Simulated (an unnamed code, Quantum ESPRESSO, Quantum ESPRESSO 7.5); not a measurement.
# Ballistic transmission: C2 in line between two Si chains

Wanted: the transmission near the Fermi level and the conductance of this junction: C2 in line between two Si chains.

Calculated with Quantum ESPRESSO 7.5; plane-wave DFT, PBE, GBRV ultrasoft pseudopotentials (cross-check by the unnamed code with PAW datasets).

## Step 1: Starting point

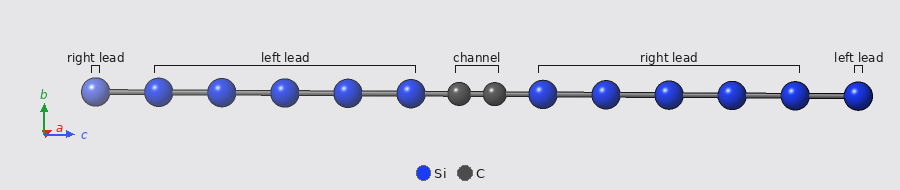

The cell as given, from the side, with the c axis across the page (silicon blue, carbon dark grey). Some periodic images of atoms are drawn too.

The cell holds 12 atoms: 10 Si and 2 C. Cell: a = 7.500 Å, b = 7.500 Å, c = 24.403 Å, α = 90.0°, β = 90.0°, γ = 90.0°. Regions: left lead, 5 atoms (5 Si); channel, 2 atoms (2 C); right lead, 5 atoms (5 Si). Vacuum lies along a and b. The structure is stacked along c, and the current runs across the ab planes.

## Step 2: Ground state

One periodic cell holds a stretch of lead, the junction and more lead; the atoms stay as built.

Contents of scf.in:

```
&control
  prefix = 'scf'
  outdir = './out'
  pseudo_dir = './pseudo'
  calculation = 'scf'
  tprnfor = .true.
/
&system
  ibrav = 0
  nat = 12
  ntyp = 2
  ecutwfc = 34
  ecutrho = 170
  occupations = 'smearing'
  smearing = 'mv'
  degauss = 0.01
/
&electrons
  conv_thr = 1e-07
  mixing_beta = 0.25
  electron_maxstep = 120
  mixing_mode = 'local-TF'
/
ATOMIC_SPECIES
  Si  28.0850  si_pbe_v1.uspp.F.UPF
  C   12.0110  c_pbe_v1.2.uspp.F.UPF
CELL_PARAMETERS angstrom
  7.50000000000000 0.00000000000000 0.00000000000000
  0.00000000000000 7.50000000000000 0.00000000000000
  0.00000000000000 0.00000000000000 24.40300000000000
ATOMIC_POSITIONS crystal
  Si  0.500000000000 0.500000000000 0.000000000000
  Si  0.500000000000 0.500000000000 0.090152850059
  Si  0.500000000000 0.500000000000 0.180305700119
  Si  0.500000000000 0.500000000000 0.270458550178
  Si  0.500000000000 0.500000000000 0.360611400238
  C   0.500000000000 0.500000000000 0.429516862681
  C   0.500000000000 0.500000000000 0.480330287260
  Si  0.500000000000 0.500000000000 0.549235749703
  Si  0.500000000000 0.500000000000 0.639388599762
  Si  0.500000000000 0.500000000000 0.729541449822
  Si  0.500000000000 0.500000000000 0.819694299881
  Si  0.500000000000 0.500000000000 0.909847149941
K_POINTS automatic
  1 1 3 0 0 0
```

On the command line:

```
$ OMP_NUM_THREADS=1 mpirun -n 2 pw.x -nk 1 -in scf.in > scf.out
```

The program printed:

```text
Program PWSCF v.7.5 starts
[citation notice left out]

     Parallel version (MPI & OpenMP), running on       2 processor cores
     Number of MPI processes:                 2
     Threads/MPI process:                     1

     MPI processes distributed on     1 nodes
[...]
Current dimensions of program PWSCF are:
     Max number of different atomic species (ntypx) = 10
     Max number of k-points (npk) =  40000
     Max angular momentum in pseudopotentials (lmaxx) =  4
     Message from routine setup:
     using ibrav=0 with symmetry is DISCOURAGED, use correct ibrav instead

     R & G space division:  proc/nbgrp/npool/nimage =       2
     Subspace diagonalization in iterative solution of the eigenvalue problem:
     a serial algorithm will be used

     Parallelization info
     --------------------
     sticks:   dense  smooth     PW     G-vecs:    dense   smooth      PW
     Min        1354    1088    276               173358   124152   15874
     Max        1355    1089    277               173373   124163   15885
     Sum        2709    2177    553               346731   248315   31759

     Using Slab Decomposition

     bravais-lattice index     =            0
     lattice parameter (alat)  =      14.1729  a.u.
     unit-cell volume          =    9263.2279 (a.u.)^3
     number of atoms/cell      =           12
     number of atomic types    =            2
     number of electrons       =        48.00
     number of Kohn-Sham states=           29
     kinetic-energy cutoff     =      34.0000  Ry
     charge density cutoff     =     170.0000  Ry
     scf convergence threshold =      1.0E-07
     mixing beta               =       0.2500
     number of iterations used =            8  local-TF  mixing
     Exchange-correlation= SLA  PW   PBE  PBE
                           (   1   4   3   4   0   0   0)

     celldm(1)=  14.172946  celldm(2)=   0.000000  celldm(3)=   0.000000
     celldm(4)=   0.000000  celldm(5)=   0.000000  celldm(6)=   0.000000

     crystal axes: (cart. coord. in units of alat)
               a(1) = (   1.000000   0.000000   0.000000 )
               a(2) = (   0.000000   1.000000   0.000000 )
               a(3) = (   0.000000   0.000000   3.253733 )

     reciprocal axes: (cart. coord. in units 2 pi/alat)
               b(1) = (  1.000000  0.000000  0.000000 )
               b(2) = (  0.000000  1.000000  0.000000 )
               b(3) = (  0.000000  0.000000  0.307339 )

     PseudoPot. # 1 for Si read from file:
     ./pseudo/si_pbe_v1.uspp.F.UPF
     Pseudo is Ultrasoft + core correction, Zval =  4.0
     Generated by new atomic code, or converted to UPF format
     Using radial grid of  899 points,  6 beta functions with:
                l(1) =   0
                l(2) =   0
                l(3) =   1
                l(4) =   1
                l(5) =   2
                l(6) =   2
     Q(r) pseudized with  8 coefficients,  rinner =    0.900   0.900   0.900
                                                       0.900   0.900

     PseudoPot. # 2 for C  read from file:
     ./pseudo/c_pbe_v1.2.uspp.F.UPF
     Pseudo is Ultrasoft + core correction, Zval =  4.0
     Generated by new atomic code, or converted to UPF format
     Using radial grid of  721 points,  4 beta functions with:
                l(1) =   0
                l(2) =   0
                l(3) =   1
                l(4) =   1
     Q(r) pseudized with  8 coefficients,  rinner =    1.100   1.100   1.100

     atomic species   valence    mass     pseudopotential
     Si                4.00    28.08500     Si( 1.00)
     C                 4.00    12.01100     C ( 1.00)

      8 Sym. Ops. (no inversion) found

   Cartesian axes

     site n.     atom                  positions (alat units)
         1        Si     tau(   1) = (   0.5000000   0.5000000   0.0000000  )
         2        Si     tau(   2) = (   0.5000000   0.5000000   0.2933333  )
         3        Si     tau(   3) = (   0.5000000   0.5000000   0.5866667  )
         4        Si     tau(   4) = (   0.5000000   0.5000000   0.8800000  )
         5        Si     tau(   5) = (   0.5000000   0.5000000   1.1733333  )
         6        C      tau(   6) = (   0.5000000   0.5000000   1.3975333  )
         7        C      tau(   7) = (   0.5000000   0.5000000   1.5628667  )
         8        Si     tau(   8) = (   0.5000000   0.5000000   1.7870667  )
         9        Si     tau(   9) = (   0.5000000   0.5000000   2.0804000  )
        10        Si     tau(  10) = (   0.5000000   0.5000000   2.3737333  )
        11        Si     tau(  11) = (   0.5000000   0.5000000   2.6670667  )
        12        Si     tau(  12) = (   0.5000000   0.5000000   2.9604000  )

     number of k points=     2  Marzari-Vanderbilt smearing, width (Ry)=  0.0100
                       cart. coord. in units 2pi/alat
        k(    1) = (   0.0000000   0.0000000   0.0000000), wk =   0.6666667
        k(    2) = (   0.0000000   0.0000000   0.1024464), wk =   1.3333333

     Dense  grid:   346731 G-vectors     FFT dimensions: (  60,  60, 192)

     Smooth grid:   248315 G-vectors     FFT dimensions: (  54,  54, 180)

     Estimated max dynamical RAM per process >     737.22 MB

     Estimated total dynamical RAM >       1.44 GB

     Initial potential from superposition of free atoms

     starting charge      47.9932, renormalised to      48.0000

     negative rho (up, down):  1.943E-05 0.000E+00
     Starting wfcs are   48 randomized atomic wfcs

     total cpu time spent up to now is        2.6 secs

     per-process dynamical memory:   161.7 Mb

     Self-consistent Calculation

     iteration #  1     ecut=    34.00 Ry     beta= 0.25
     Davidson diagonalization with overlap
     ethr =  1.00E-02,  avg # of iterations =  2.0

     negative rho (up, down):  7.736E-08 0.000E+00

     total cpu time spent up to now is        7.7 secs

     total energy              =    -117.38601803 Ry
     estimated scf accuracy    <       2.23369164 Ry

     iteration #  2     ecut=    34.00 Ry     beta= 0.25
[...]
total energy              =    -117.06082212 Ry
     estimated scf accuracy    <       1.14624889 Ry

     iteration #  3     ecut=    34.00 Ry     beta= 0.25
[...]
total energy              =    -117.19837579 Ry
     estimated scf accuracy    <       0.08551324 Ry

     iteration #  4     ecut=    34.00 Ry     beta= 0.25
[...]
total energy              =    -117.20063937 Ry
     estimated scf accuracy    <       0.03451765 Ry

     iteration #  5     ecut=    34.00 Ry     beta= 0.25
[...]
total energy              =    -117.19569447 Ry
     estimated scf accuracy    <       0.01835134 Ry

     iteration #  6     ecut=    34.00 Ry     beta= 0.25
[...]
total energy              =    -117.19704801 Ry
     estimated scf accuracy    <       0.00564621 Ry

     iteration #  7     ecut=    34.00 Ry     beta= 0.25
[...]
negative rho (up, down):  6.954E-07 0.000E+00

[...]
total energy              =    -117.19766704 Ry
     estimated scf accuracy    <       0.00213145 Ry

     iteration #  8     ecut=    34.00 Ry     beta= 0.25
[...]
negative rho (up, down):  1.218E-04 0.000E+00

[...]
total energy              =    -117.19775209 Ry
     estimated scf accuracy    <       0.00063631 Ry

     iteration #  9     ecut=    34.00 Ry     beta= 0.25
[...]
negative rho (up, down):  2.983E-05 0.000E+00

[...]
total energy              =    -117.19788685 Ry
     estimated scf accuracy    <       0.00009443 Ry

     iteration # 10     ecut=    34.00 Ry     beta= 0.25
[...]
negative rho (up, down):  6.492E-05 0.000E+00

[...]
total energy              =    -117.19795637 Ry
     estimated scf accuracy    <       0.00010296 Ry

     iteration # 11     ecut=    34.00 Ry     beta= 0.25
[...]
negative rho (up, down):  2.704E-04 0.000E+00

[...]
total energy              =    -117.19798141 Ry
     estimated scf accuracy    <       0.00002016 Ry

     iteration # 12     ecut=    34.00 Ry     beta= 0.25
[...]
negative rho (up, down):  2.072E-04 0.000E+00

[...]
total energy              =    -117.19798765 Ry
     estimated scf accuracy    <       0.00002282 Ry

     iteration # 13     ecut=    34.00 Ry     beta= 0.25
[...]
negative rho (up, down):  2.240E-04 0.000E+00

[...]
total energy              =    -117.19799002 Ry
     estimated scf accuracy    <       0.00000843 Ry

     iteration # 14     ecut=    34.00 Ry     beta= 0.25
[...]
negative rho (up, down):  2.389E-04 0.000E+00

[...]
total energy              =    -117.19798985 Ry
     estimated scf accuracy    <       0.00000668 Ry

     iteration # 15     ecut=    34.00 Ry     beta= 0.25
[...]
negative rho (up, down):  1.577E-04 0.000E+00

[...]
total energy              =    -117.19798885 Ry
     estimated scf accuracy    <       0.00000473 Ry

     iteration # 16     ecut=    34.00 Ry     beta= 0.25
[...]
negative rho (up, down):  1.504E-04 0.000E+00

[...]
total energy              =    -117.19798956 Ry
     estimated scf accuracy    <       0.00000212 Ry

     iteration # 17     ecut=    34.00 Ry     beta= 0.25
[...]
negative rho (up, down):  1.569E-04 0.000E+00

[...]
total energy              =    -117.19799002 Ry
     estimated scf accuracy    <       0.00000056 Ry

     iteration # 18     ecut=    34.00 Ry     beta= 0.25
[...]
negative rho (up, down):  1.480E-04 0.000E+00

[...]
total energy              =    -117.19799008 Ry
     estimated scf accuracy    <       0.00000016 Ry

     iteration # 19     ecut=    34.00 Ry     beta= 0.25
[...]
negative rho (up, down):  1.257E-04 0.000E+00

[...]
End of self-consistent calculation

          k = 0.0000 0.0000 0.0000 ( 31021 PWs)   bands (ev):

   -17.8512 -13.6777 -12.7177 -12.3921 -12.3829 -11.6145 -11.3911 -10.3898
    -9.9115  -8.7912  -8.0865  -7.1178  -7.0081  -7.0081  -4.5681  -4.5681
    -4.5422  -4.5422  -4.0441  -4.0441  -3.9991  -3.9364  -3.9364  -3.0051
    -2.9541  -2.9541  -2.8872  -2.8872  -1.9367

          k = 0.0000 0.0000 0.1024 ( 31026 PWs)   bands (ev):

   -17.8512 -13.6778 -12.6793 -12.5670 -12.1520 -11.8537 -11.1414 -10.6171
    -9.6998  -8.9617  -7.9589  -7.1714  -7.0081  -7.0081  -4.6167  -4.6167
    -4.4403  -4.4403  -4.2289  -4.2289  -3.9355  -3.6893  -3.6893  -3.3283
    -3.3283  -3.1307  -2.4578  -2.4578  -1.9431

     the Fermi energy is    -3.2666 ev

!    total energy              =    -117.19799021 Ry
     estimated scf accuracy    <       0.00000004 Ry
     smearing contrib. (-TS)   =      -0.00295226 Ry
     internal energy E=F+TS    =    -117.19503796 Ry

     The total energy is F=E-TS. E is the sum of the following terms:
     one-electron contribution =    -137.86922962 Ry
     hartree contribution      =      74.76510293 Ry
     xc contribution           =     -48.35635658 Ry
     ewald contribution        =      -5.73455469 Ry

     convergence has been achieved in  19 iterations

     negative rho (up, down):  1.257E-04 0.000E+00

     Forces acting on atoms (cartesian axes, Ry/au):

     atom    1 type  1   force =     0.00000000    0.00000000    0.00350825
     atom    2 type  1   force =     0.00000000    0.00000000    0.00867948
     atom    3 type  1   force =     0.00000000    0.00000000    0.01237963
     atom    4 type  1   force =     0.00000000    0.00000000    0.03166575
     atom    5 type  1   force =     0.00000000    0.00000000   -0.08590623
     atom    6 type  2   force =     0.00000000    0.00000000   -0.06139682
     atom    7 type  2   force =     0.00000000    0.00000000    0.06127611
     atom    8 type  1   force =     0.00000000    0.00000000    0.08592519
     atom    9 type  1   force =     0.00000000    0.00000000   -0.03166859
     atom   10 type  1   force =     0.00000000    0.00000000   -0.01235038
     atom   11 type  1   force =     0.00000000    0.00000000   -0.00861589
     atom   12 type  1   force =     0.00000000    0.00000000   -0.00349650

     Total force =     0.157394     Total SCF correction =     0.000188

[...]
=------------------------------------------------------------------------------=
   JOB DONE.
=------------------------------------------------------------------------------=
```

The job ended after 90 s (2 MPI ranks of Arm Neoverse V1, shared host; peak memory 1.4 GiB).

This step gave:

- free energy: -1594.5599 eV
- Fermi energy: -3.267 eV

The program's own clock; routines nest. Time by routine:

```
     routine  wall time (s)  calls
       PWSCF          89.43      1
   electrons          85.13      1
     c_bands          34.39     19
     cegterg          32.38     38
       h_psi          26.27    124
        fftw          22.06   6454
    sum_band          20.23     19
    vloc_psi          19.39    124
        newd          14.36     20
     mix_rho          14.35     19
        ffts            9.3   1983
      calbec           5.12    170
h_psi:calbec           3.44    124
  add_vuspsi           3.39    124
```

The run needed 19 iterations to bring the estimated error under 1e-07 Ry; the largest force on any atom, held or free, is 2.21 eV/Å.

[end of part 1 of 4]

[Logs are printed without paths, hosts, clocks, repeated set-up lines and the standing remarks that a program may print on its own settings, such as how far it seeks lower states.]

[Hosts, paths, dates, database ids (printed as entryN), source tags and the programs' standing remarks are cut or masked in the printed files.]

[Maps of the electrostatic potential energy from the unnamed code leave out the sawtooth potential of an applied field or a dipole correction, so their vacuum need not be flat; planar profiles and work functions include it.]
